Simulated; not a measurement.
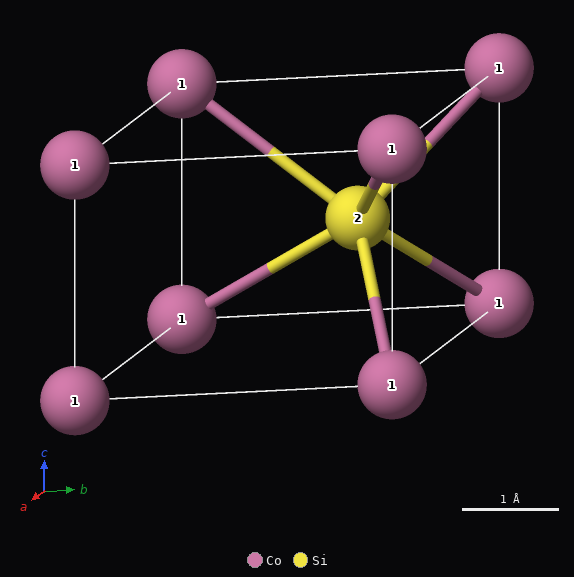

**Figure 1.** The structure as given in the input (ball-and-stick view of the cell of the calculation, seen slightly off an axis; atoms are numbered from 1 in the order of the input). Near neighbours in the crystal (not all of them lie inside the picture): Co has 6 Si at 2.32 Å; Si has 6 Co at 2.32 Å and 2 Si at 2.55 Å.

**Band-structure calculation of CoSi**

- system: CoSi (P-6m2, 2 atoms in the cell)
- method: DFT, PBE, PAW with the program's default frozen-core files, scalar-relativistic, no spin polarisation

It belongs to a series of runs on one base structure; here: volume scaled by 1, PAW files. Figures and captions count atoms from 1; the log counts them from 0 in places.

Log:
```
Engine: dft, aarch64-unknown-linux-gnu
Pseudopotentials: kind: paw
Pseudopotential: Co, paw, valence charge 17, recommended cutoff 420 eV (normal), Co.paw
Pseudopotential: Si, paw, valence charge 4, recommended cutoff 420 eV (normal), Si.paw
Functional definition: PBE
  parameter kappa = 0.804
  parameter beta = 0.06672455060314922
  exchange = pbe_x(kappa = kappa, mu = beta*pi^2/3)
  correlation = pbe_c(beta = beta)
Crystal: 2 atoms, lattice volume = 24.989 Å³
Basis set: ecut = 420 eV, 465 PW (Γ), exchange–correlation on 48×48×36 points (8 copies of the dense FFT grid, shifted against one another)
Bands: 15, of which v1, the nominal top of the filled ones, is band 11 counted from 1 (10 counted from 0)
Symmetry: 12 space group operations
Space group: P-6m2 (ITA 187), of the structure as read, at distance tolerance 2.9e-5 Å
k-points: 240 of 3584 (time reversal used)
Non-local potential: Co, projectors of the file, l = 0: 3, l = 1: 2, l = 2: 3, l = 3: 1
Non-local potential: Si, projectors of the file, l = 0: 2, l = 1: 2, l = 2: 2
PAW form: soft (Blöchl's): semilocal exchange-correlation on the pseudo side does not see the compensation charge
PAW one-centre angular grid: Co, 590 points (default); XC on 64 Gauss nodes
PAW one-centre angular grid: Si, 110 points (default); XC on 64 Gauss nodes
Initial density: superposition of atomic densities (neutral atoms: chi_scale 0, normalization atom), corrected by the library's trained network
Initial wavefunctions: pseudopotential atomic-orbital guess
Functional: x = pbe(κ = 0.804, μ = 0.2195149727645171), c = pbe(β = 0.06672455060314922)
SCF iter   1: F=—  HF=-5762.752253 eV  |F-HF|=—  |Δ(HF+E_count)|=         —  Δρ=9.19e-3  dr2=1.51e-2  ethr=1.77e-3  ⟨swp⟩=5.4  Hψ=18969  notcnv=0
preconditioner: auto → none  [metal: Δε(μ)=0.012 eV  Ē_g=8.898 eV  σ=0.050 eV  W_gap=0.06  n_scr=8 (ndim 8)  ℏωp=26.8 eV  f_vac=0.000  D(μ)=1.08/eV (n_scr^D=8)  sad-step TF]
SCF iter   2: F=—  HF=-5762.751465 eV  |F-HF|=—  |Δ(HF+E_count)|=   7.88e-4  Δρ=5.61e-3  dr2=6.28e-3  ethr=7.18e-5  ⟨swp⟩=1.2  Hψ=5571  notcnv=0
SCF iter   3: F=—  HF=-5762.750873 eV  |F-HF|=—  |Δ(HF+E_count)|=   5.92e-4  Δρ=3.28e-4  dr2=1.25e-5  ethr=2.99e-5  ⟨swp⟩=1.0  Hψ=3571  notcnv=0  defer=2
SCF iter   4: F=—  HF=-5762.750859 eV  |F-HF|=—  |Δ(HF+E_count)|=   1.44e-5  Δρ=1.80e-4  dr2=2.25e-6  ethr=5.97e-8  ⟨swp⟩=2.2  Hψ=6206  notcnv=0  defer=2
SCF iter   5: F=—  HF=-5762.750860 eV  |F-HF|=—  |Δ(HF+E_count)|=   9.59e-7  Δρ=6.05e-5  dr2=4.91e-7  ethr=1.07e-8  ⟨swp⟩=2.0  Hψ=6083  notcnv=0  defer=2
SCF iter   6: F=-5762.750859 eV  HF=-5762.750860 eV  |F-HF|=3.15e-8  |Δ(HF+E_count)|=   5.52e-8  Δρ=1.59e-5  dr2=3.37e-8  ethr=4.76e-10  ⟨swp⟩=7.3  Hψ=21468  notcnv=0
SCF 1 converged in 6 iterations: F = -5762.750859 eV  dr2 = 3.37e-8
  greatest PAW one-centre occupation: 1.000 electrons in one spin orbital (limit 2), on the Co atom at site 0 (counted from 0), in its partial waves of l = 1
NSCF: frozen V_eff on 65 k-points
SCF converged after 6 iterations
Free energy (F): -5762.750859 eV
Harris-Foulkes:  -5762.750860 eV  (|F-HF|=3.15e-8)
Internal energy: -5762.742061 eV  (E = F + TS)
E sigma→0 (E₀):  -5762.746460 eV
Entropy (-TS):   -0.008798 eV (-4.399 meV/atom)
Fermi energy:    13.839648 eV
--- Per-component energies (eV) ---
  E_band       = -293.237100
  E_kinetic    = 501.856340
  E_local      = -3768.340681  (includes V_loc(G=0)·N_el)
  E_nonlocal   = 480.150978
  E_hartree    = 1621.791744
  E_xc         = -216.530497
  E_vxc        = -255.130995  (∫ρ·V_xc dr)
  E_paw        = -2029.915316  (= ΣΔE_a)
  E_vpaw       = -495.370870  (= ΣTr[D̂ρ^β])
  E_aug_tail   = 0.000132  (compensation charges beyond the density's cutoff)
  E_ewald      = -2351.754762
  E_smearing   = -0.008798  (= −TS)
  E_closure    = -0.000000  (closes the sum)
  Σ components = -5762.750859   (vs F -5762.750859, Δ=0.00e0)
--- Forces (eV/Å), atoms counted from 1 ---
  atom   1  Co    -0.00000000    -0.00000000     0.00000000
  atom   2  Si    -0.00000000     0.00000000     0.00000000
  max |Σ_I F_I| component: 1.11e-16 eV/Å
--- Stress (GPa, compression-positive) ---
        0.045081      -0.000000       0.000000
       -0.000000       0.045081       0.000000
        0.000000       0.000000      -0.013442
  P = ⅓ Tr σ = 0.0256 GPa (0.256 kbar)
--- Band table (eV; the first three rows and the last of 240) ---
  k-point 0: bands = ["-80.9876", "-44.3039", "-44.2611", "-44.2611", "1.4079", "10.6390", "10.8016", "10.8016", "13.0269", "13.0269", "17.7121", "17.7121", "19.8135", "21.1817", "21.1817"]
  k-point 1: bands = ["-80.9870", "-44.3110", "-44.2604", "-44.2604", "1.5263", "10.6812", "10.8434", "10.8434", "12.8922", "12.8922", "17.8904", "17.8904", "19.4773", "21.2722", "21.2722"]
  k-point 2: bands = ["-80.9851", "-44.3310", "-44.2585", "-44.2585", "1.8793", "10.7699", "10.9611", "10.9611", "12.5609", "12.5609", "18.1819", "18.3351", "18.3351", "21.2677", "21.5625"]
  k-point 239: bands = ["-80.9730", "-44.4455", "-44.2529", "-44.2520", "8.0820", "8.8799", "9.4565", "12.3008", "12.3973", "13.0006", "14.3085", "15.9184", "16.2853", "17.7536", "17.7575"]
--- Löwdin populations: 2 sites ---
  site symbol       q [e]
     0     Co     16.6579
     1     Si      4.1079
  spilling = 0.011149 (of n_electrons = 21.000000)
```

File dos.tsv:
```
# E-E_F[eV]	g_bin_mean(E)[states/eV]	N(E)
# format = dft-dos/2
# fermi_ev = 13.839648
# fermi_mp_grid = 16 16 14
# fermi_mp_shift = 0 0 0
# tetrahedron_fermi_ev = 13.850673
# g_bin_mean(E): the states in a bin one row spacing wide, centred on E, divided by that spacing. States that the method places at a single energy (under output.dos.method: tetrahedron, those of a tetrahedron whose four corners have one energy) are counted whole in the row whose bin holds that energy (on the edge of two bins, in the lower row). The sum of g_bin_mean over a run of rows, times the row spacing, is the number of states from half a spacing under the first of them to half a spacing over the last (a plain sum, not the trapezoid rule).
-14.000000	0.000000e0	8.000000e0
-13.800000	0.000000e0	8.000000e0
-13.600000	0.000000e0	8.000000e0
-13.400000	0.000000e0	8.000000e0
-13.200000	0.000000e0	8.000000e0
-13.000000	0.000000e0	8.000000e0
-12.800000	0.000000e0	8.000000e0
-12.600000	0.000000e0	8.000000e0
-12.400000	1.846822e-2	8.000077e0
-12.200000	8.357955e-2	8.011081e0
-12.000000	1.221910e-1	8.031606e0
-11.800000	1.509576e-1	8.059268e0
-11.600000	1.779546e-1	8.092240e0
-11.400000	2.045615e-1	8.130382e0
-11.200000	2.286979e-1	8.173871e0
-11.000000	2.525079e-1	8.221904e0
-10.800000	2.788969e-1	8.274978e0
-10.600000	3.081041e-1	8.333615e0
-10.400000	3.383577e-1	8.398220e0
-10.200000	3.773202e-1	8.469483e0
-10.000000	4.286768e-1	8.549695e0
-9.800000	5.425464e-1	8.643154e0
-9.600000	5.915311e-1	8.761995e0
-9.400000	5.805152e-1	8.880230e0
-9.200000	4.851336e-1	8.987849e0
-9.000000	4.227240e-1	9.077504e0
-8.800000	3.851742e-1	9.157682e0
-8.600000	3.615280e-1	9.232273e0
-8.400000	3.455760e-1	9.302722e0
-8.200000	3.314835e-1	9.370488e0
-8.000000	3.205781e-1	9.435576e0
-7.800000	3.157281e-1	9.499011e0
-7.600000	3.148506e-1	9.562066e0
-7.400000	3.139822e-1	9.624903e0
-7.200000	3.142398e-1	9.687863e0
-7.000000	3.025537e-1	9.749782e0
-6.800000	2.967042e-1	9.809308e0
-6.600000	3.426904e-1	9.869811e0
-6.400000	4.472446e-1	9.951178e0
-6.200000	4.866669e-1	1.004573e1
-6.000000	5.175824e-1	1.014238e1
-5.800000	5.512015e-1	1.025481e1
-5.600000	5.658197e-1	1.036326e1
-5.400000	6.192583e-1	1.048141e1
-5.200000	7.458720e-1	1.061479e1
-5.000000	9.295032e-1	1.078355e1
-4.800000	1.097438e0	1.098136e1
-4.600000	1.282848e0	1.122662e1
-4.400000	1.053786e0	1.147731e1
-4.200000	8.924311e-1	1.165510e1
-4.000000	8.744675e-1	1.183472e1
-3.800000	9.350488e-1	1.200979e1
-3.600000	1.248078e0	1.221915e1
-3.400000	1.589226e0	1.250652e1
-3.200000	1.891963e0	1.285362e1
-3.000000	2.851719e0	1.327436e1
-2.800000	4.870183e0	1.407897e1
-2.600000	2.899609e0	1.497907e1
-2.400000	1.414510e0	1.532841e1
-2.200000	1.129497e0	1.558015e1
-2.000000	3.451411e0	1.598164e1
-1.800000	3.424100e0	1.672857e1
-1.600000	3.350221e0	1.739608e1
-1.400000	3.094745e0	1.804418e1
-1.200000	4.537900e0	1.875011e1
-1.000000	3.598568e0	1.958866e1
-0.800000	1.684524e0	2.021355e1
-0.600000	8.366245e-1	2.039534e1
-0.400000	9.677735e-1	2.057740e1
-0.200000	1.021901e0	2.077594e1
0.000000	1.099576e0	2.098791e1
0.200000	1.211528e0	2.121911e1
0.400000	1.051192e0	2.145085e1
0.600000	1.041353e0	2.165319e1
0.800000	1.229259e0	2.188559e1
1.000000	8.607569e-1	2.210256e1
1.200000	6.856448e-1	2.224856e1
1.400000	6.383278e-1	2.238053e1
1.600000	6.004108e-1	2.250453e1
1.800000	5.625641e-1	2.262079e1
2.000000	5.630675e-1	2.273141e1
2.200000	6.335628e-1	2.285015e1
2.400000	8.481633e-1	2.298790e1
2.600000	1.205222e0	2.320828e1
2.800000	1.015520e0	2.343166e1
3.000000	8.402438e-1	2.361844e1
3.200000	7.242377e-1	2.376876e1
3.400000	7.984856e-1	2.392033e1
3.600000	8.342120e-1	2.408323e1
3.800000	9.098351e-1	2.425960e1
4.000000	7.525212e-1	2.443051e1
4.200000	7.095756e-1	2.457007e1
4.400000	7.234473e-1	2.471655e1
4.600000	7.101434e-1	2.485803e1
4.800000	6.985840e-1	2.500057e1
5.000000	6.992480e-1	2.513852e1
5.200000	7.311918e-1	2.528271e1
5.400000	7.119486e-1	2.542693e1
5.600000	7.061176e-1	2.556853e1
5.800000	8.222533e-1	2.571148e1
6.000000	1.082913e0	2.591420e1
6.200000	8.663651e-1	2.611382e1
6.400000	7.087011e-1	2.626927e1
6.600000	7.013155e-1	2.640272e1
6.800000	8.021838e-1	2.655359e1
7.000000	8.552285e-1	2.672063e1
7.200000	9.842833e-1	2.689868e1
7.400000	1.032360e0	2.711045e1
7.600000	9.564092e-1	2.730713e1
7.800000	9.259286e-1	2.749385e1
8.000000	9.208050e-1	2.767951e1
```

File populations.tsv:
```
# site	symbol	l	j	q
# orbitals = lowdin
# n_electrons = 21.000000
# spilling = 0.011149
0	Co	0_3S	-	1.969234
0	Co	0_4S	-	0.580992
0	Co	1_3P	-	5.990440
0	Co	2_3D	-	8.117267
1	Si	0_3S	-	1.302342
1	Si	1_3P	-	2.805600
```

File rho_z.tsv:
```
# z_ang	rho[e/angstrom^3]
# format = dft-planar-average/11
# lattice	3.365247836	-0.000000000	0.000000000
# lattice	-1.682623918	2.914390116	0.000000000
# lattice	0.000000000	0.000000000	2.547947631
# sites	2
# site	27	0.000000000	-0.000000000	0.000000000
# site	14	0.000000000	1.942926744	1.273973815
0.000000	2.420597e0
0.141553	2.092646e0
0.283105	1.418553e0
0.424658	8.601288e-1
0.566211	5.454925e-1
0.707763	3.953438e-1
0.849316	3.266827e-1
0.990869	2.954568e-1
1.132421	2.805818e-1
1.273974	2.760671e-1
1.415526	2.805818e-1
1.557079	2.954568e-1
1.698632	3.266827e-1
1.840184	3.953438e-1
1.981737	5.454925e-1
2.123290	8.601288e-1
2.264842	1.418553e0
2.406395	2.092646e0
```

File v_z.tsv:
```
# z_ang	v_es[eV]	v_tot[eV]
# format = dft-planar-average/11
# xc	pbe
# density_cutoff_ev	1680
# datasets	Co=:simpson_from_first_knot:soft	Si=:simpson_from_first_knot:soft
# lattice	3.365247836	-0.000000000	0.000000000
# lattice	-1.682623918	2.914390116	0.000000000
# lattice	0.000000000	0.000000000	2.547947631
# sites	2
# site	27	0.000000000	-0.000000000	0.000000000
# site	14	0.000000000	1.942926744	1.273973815
0.000000	2.967639e0	-1.022938e1
0.141553	3.247702e0	-9.819808e0
0.283105	4.008102e0	-8.693378e0
0.424658	5.032640e0	-7.182653e0
0.566211	5.802005e0	-5.880257e0
0.707763	5.926796e0	-5.374946e0
0.849316	5.407135e0	-5.858347e0
0.990869	4.462554e0	-6.975464e0
1.132421	3.607628e0	-7.990274e0
1.273974	3.284918e0	-8.361227e0
1.415526	3.607628e0	-7.990274e0
1.557079	4.462554e0	-6.975464e0
1.698632	5.407135e0	-5.858347e0
1.840184	5.926796e0	-5.374946e0
1.981737	5.802005e0	-5.880257e0
2.123290	5.032640e0	-7.182653e0
2.264842	4.008102e0	-8.693378e0
2.406395	3.247702e0	-9.819808e0
```

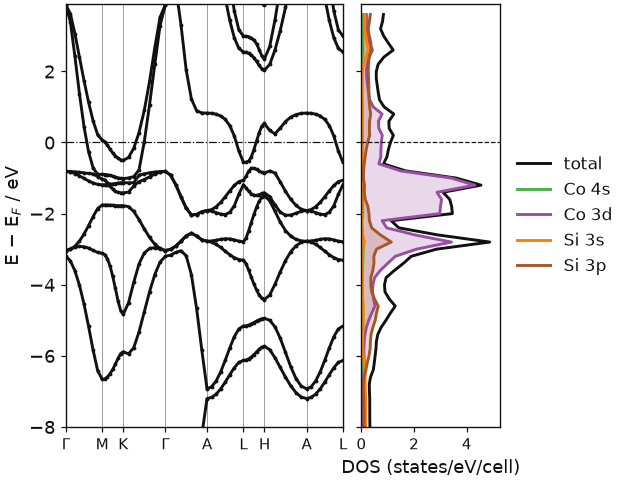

**Figure 2.** Band structure along Γ–M–K–Γ–A–L–H–A–L and density of states (projected on Löwdin-orthogonalised atomic shells), with energies from the Fermi level. Bands cross the Fermi level: a metal at this level of theory.

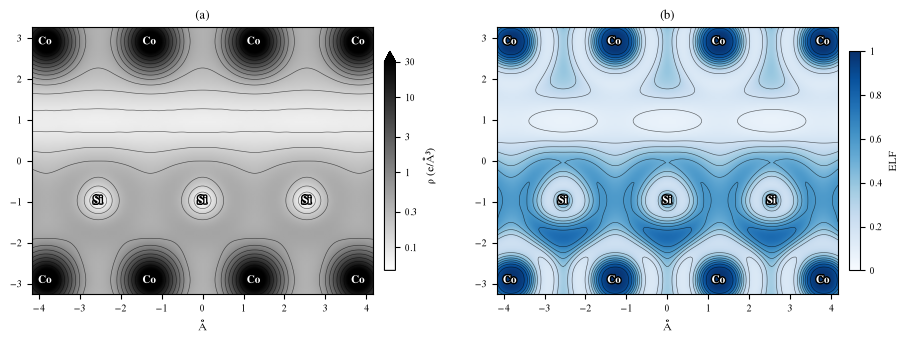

**Figure 3.** (a) valence electron density; (b) electron localisation function on the (110) plane of the conventional cell. Co–Si (2.32 Å): ρ is about 0.48 e/Å³ halfway; the ELF peaks at about 0.70 between the atoms. Si–Si (2.55 Å): the density is about 0.37 e/Å³ at the midpoint, a local maximum along the line; the ELF peaks at about 0.60 between the atoms. Away from the nuclei the density in this plane falls to 0.08 e/Å³ at its lowest. The strong features right at Co lie inside the PAW spheres (semicore, d or f shells) and say nothing about bonding. The fields are those of the smooth PAW valence density.

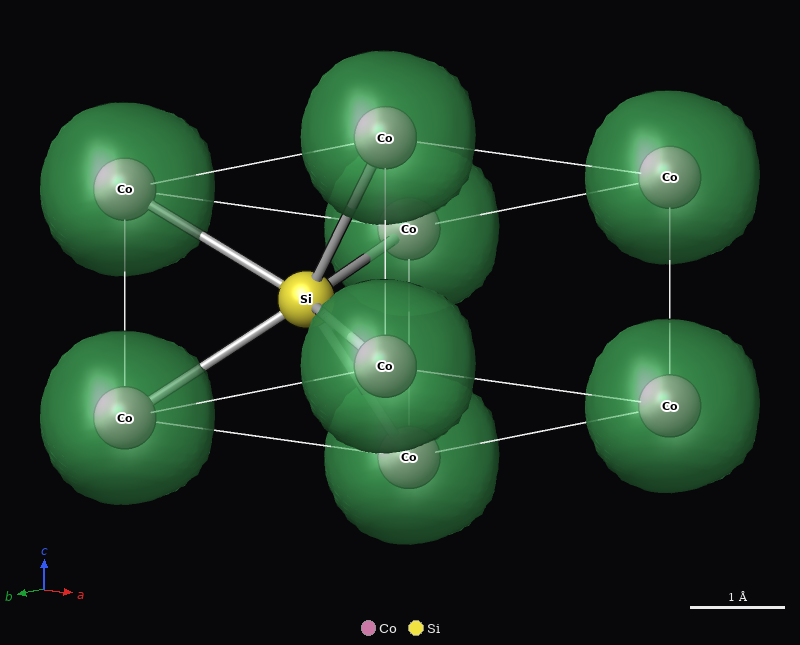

**Figure 4.** Isosurface of the valence pseudo-density at 0.6 e/Å³ (green), seen at an oblique angle. Sticks mark near contacts. The outline is the cell set on symmetry axes. At this value the density breaks into separate islands; it holds about 70 % of the electrons treated as valence (semicore included). It is pinched off along the Co–Si (2.32 Å) and Si–Si (2.55 Å) contacts. On the grid the lowest density along these lines, outside the cores, is 0.46 e/Å³ (Co–Si, 2.32 Å) and 0.37 e/Å³ (Si–Si, 2.55 Å).

This output came from the following input.

The input:
```yaml
crystal:
  lattice:
    - [3.3652478357, 0.0, 0.0]
    - [-1.6826239178, 2.9143901157, 0.0]
    - [0.0, 0.0, 2.5479476309]
  atoms:
    - { symbol: Co, position: [0.0, 0.0, 0.0] }
    - { symbol: Si, position: [0.3333333333, 0.6666666667, 0.5] }
kpoints:
  mp_grid: { grid: [16, 16, 14] }
  band_path:
    path:
      - [0.0, 0.0, 0.0]
      - [0.5, 0.0, 0.0]
      - [0.3333333333, 0.3333333333, 0.0]
      - [0.0, 0.0, 0.0]
      - [0.0, 0.0, 0.5]
      - [0.5, 0.0, 0.5]
      - [0.3333333333, 0.3333333333, 0.5]
      - [0.0, 0.0, 0.5]
      - [0.5, 0.0, 0.5]
    npoints: 8
scf:
  occupations: { method: fermi_dirac, width: 0.05 }
hamiltonian:
  xc: pbe
  pseudopotentials: { kind: paw }
output:
  forces: true
  stress: true
  eigenvalues: true
  populations: true
  dos: { projected: true, de: 0.2, e_range: [-14, 8] }
  write_density: true
  write_potential: true
  elf: true
  volumetric_format: npy
```

Launch command:
```bash
dft run input.yaml --threads 1 --pin off --max-ram 2048MiB --backend cpu --events-out ev --progress --plain --runs-dir out
```

Summary:

```csv
quantity,value
outcome,converged
space group (tolerance 0.01 Å),P-6m2 (187)
electrons treated,21
free energy,−5762.7509 eV
Fermi energy,13.840 eV
pressure,0.03 GPa
electronic character,metal
largest force (length of the vector),under 0.001 eV/Å
hardware,"1 thread of Arm Neoverse V1, 112 GiB of memory available, shared host"
wall time,15 s
peak memory,0.38 GiB
```

Notes:

The run has no spin polarisation, so a magnetic state may lie lower.
